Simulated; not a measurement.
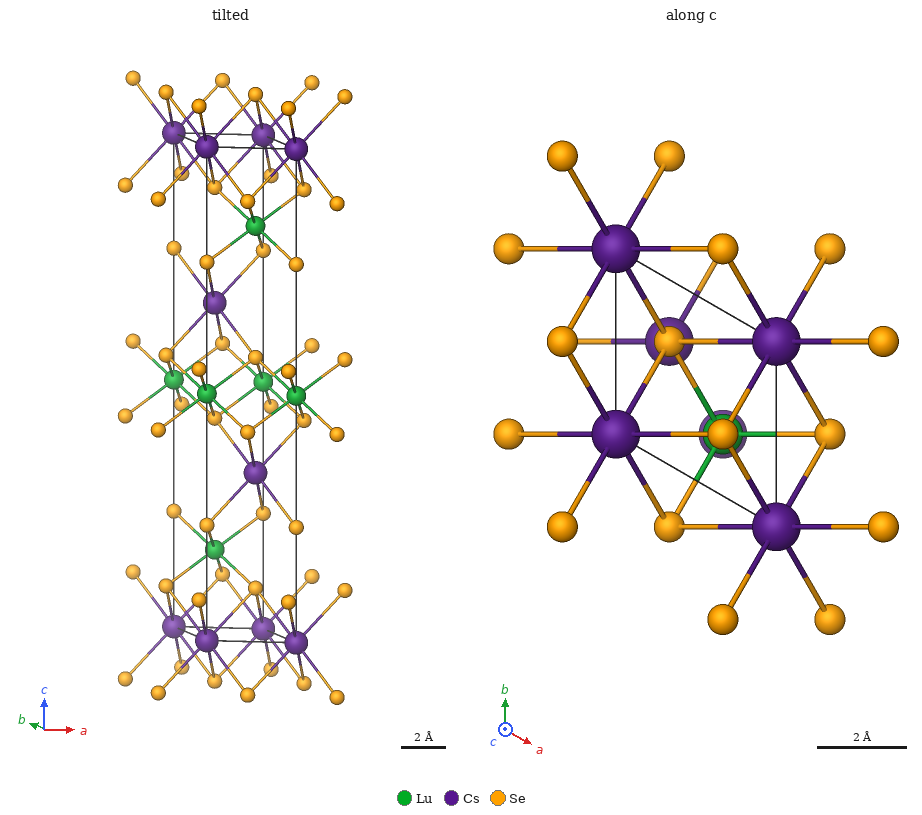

Structure drawing (ball-and-stick), viewed slightly off an axis and along the c axis. Lines trace the edges of the conventional unit cell. Some neighbours outside the box are added. Cell: a = 4.19 Å, b = 4.19 Å, c = 23.23 Å, α = 90.00°, β = 90.00°, γ = 120.00°.

The geometry is that of a generated cell, made by putting these elements into a known structure type (the compound may or may not exist in this form), without relaxation. It went into a calculation with the program.

> What can be read from this drawing?

The solid is CsLuSe2. The lattice is rhombohedral (trigonal R) and the space group R-3m (No. 166). It belongs to the family called α-NaFeO₂ type. The cell comprises 3 formula units: 3 Cs, 3 Lu, 6 Se. Lu is coordinated by six Se in an octahedral arrangement at about 2.9 Å. Around each Cs lie six Se in a distorted octahedral arrangement at about 3.3 Å. Se is coordinated by three Lu and three Cs in a distorted octahedral arrangement (about 2.9 Å to Lu, 3.3 Å to Cs). With all bonds counted the structure is a three-dimensional framework. Leaving out the bonds to Cs, what remains is LuSe2 layers parallel to (001).

Method used: unnamed code, DFT, PAW plane waves, PBE0, spin-orbit. It ran with 420 eV cutoff, k-points about 0.58 Å⁻¹ apart, Methfessel-Paxton smearing of 0.15 eV, no moments seeded, so the run stays non-magnetic, spinor wavefunctions.

> Classify it as metallic or gapped, with the value.

An insulator at this level, with a gap of 3.40 eV on the k-mesh.

> What charge does Bader's analysis assign to each element?

Cs +0.75 e; Lu +1.98 e; Se -1.36 e.

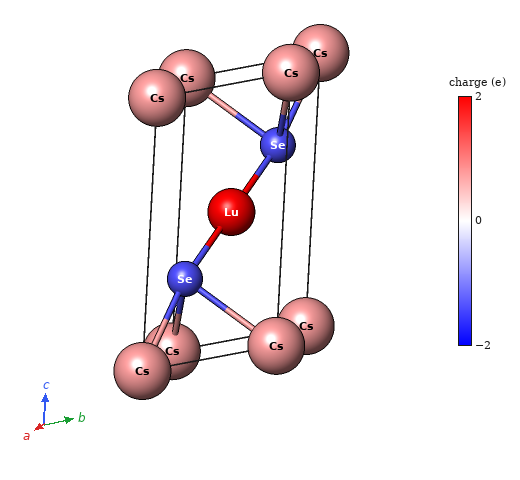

The atoms coloured by those charges. The run's cell of 4 atoms is drawn, so axes and origin can differ from the first picture.

> Is the structure relaxed at this level of theory?

No. The largest force is 0.97 eV/Å, on Se. The pressure is 2.4 GPa, so the cell would expand. The stress isn't hydrostatic: its largest component is 4.7 GPa in size.

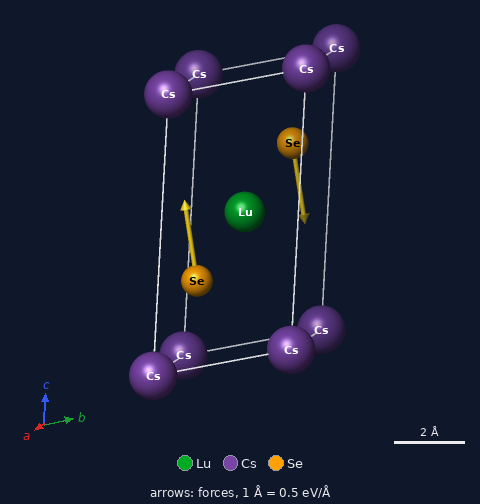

The forces as arrows. The run's cell of 4 atoms is drawn, so axes and origin can differ from the first picture.

Run time: the run behind this (4 atoms in its input) took 3.5 min on 2 threads (processor not recorded). The program was a development build.
